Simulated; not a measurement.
Se

Input file:

```
crystal:
  lattice:
    - [-2.9118591595, 2.5637119921, 1.3743455092]
    - [2.5637119921, -2.9118591595, 1.3743455092]
    - [3.5228833069, 3.5228833069, -2.0119776839]
  atoms:
    - { symbol: Se, position: [0.0564213915, 0.9435786085, 0.0] }
    - { symbol: Se, position: [0.6935786085, 0.3064213915, 0.5] }
hamiltonian:
  xc: pbesol
  pseudopotentials:
    kind: paw
    paw:
      Se: "pseudopotentials/Se.paw"
basis:
  ecutwfc: 420
  fft_grid_basis: typed
kpoints:
  mp_grid: { grid: [16, 16, 8], shift: [0, 0, 0] }
magnetization:
  spin_polarized: false
scf:
  occupations: { method: fermi_dirac, width: 0.1 }
  lower_state_search: "off"
output:
  stress: true
  write_density: true
  write_potential: true
  elf: true
  volumetric_format: npy
```

Below, planes, directions and counts refer to the conventional cell (a = 2.79 Å, b = 7.74 Å, c = 4.55 Å, α = 90.00°, β = 90.84°, γ = 90.00°).

Space group C2/c; set up as Se, beta-Sn type; a generated structure, not necessarily the stable one; a base cell at its own volume.

All numbers below come from DFT, PBEsol, plane waves (420 eV) with PAW, scalar-relativistic.

The density is the valence pseudo-density of a PAW calculation; it isn't the true density close to the nuclei.

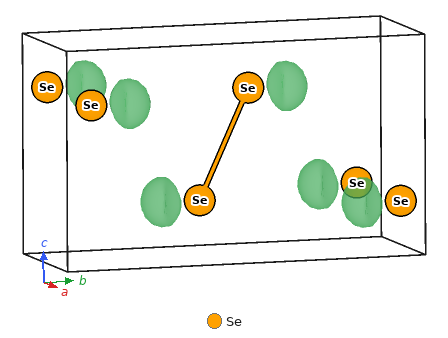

Figure 1. Isosurface of the electron localisation function at 0.85 (green), seen slightly off an axis. Only the valence region is drawn (cores and ρ < 0.01 e/Å³ removed). Sticks mark near contacts.

Where are the electrons localised?

Answer. The ELF exceeds this value in four lobes on Se, pointing away from the bonds (lone pairs, which may merge into one lobe), counted in one cell of 4 atoms. Any copies at cell faces, edges or corners count once.


Se–Se (2.51 Å): the ELF peaks at about 0.75 between the atoms.

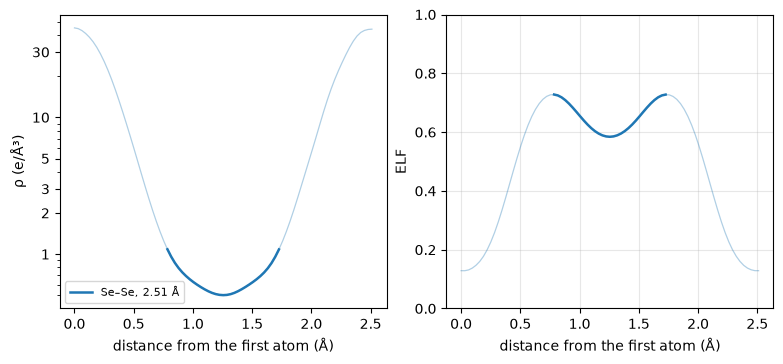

Figure 2. Valence pseudo-density and electron localisation function along straight lines between neighbouring atoms. Thin, pale parts lie inside the atomic spheres.

What can be read from the curves?

Answer. Se–Se (2.51 Å): the density is about 0.5 e/Å³ at the midpoint; the ELF peaks at about 0.75 between the atoms.

Does the calculation make it a metal, or give it a gap?

Answer. It is metallic or semimetallic at this level of theory: no gap opens.

Timing: the PBEsol equation of state behind this (2 atoms in its input) took 14 s on 2 threads of Arm Neoverse V2. The host was shared, and the program was a development build.
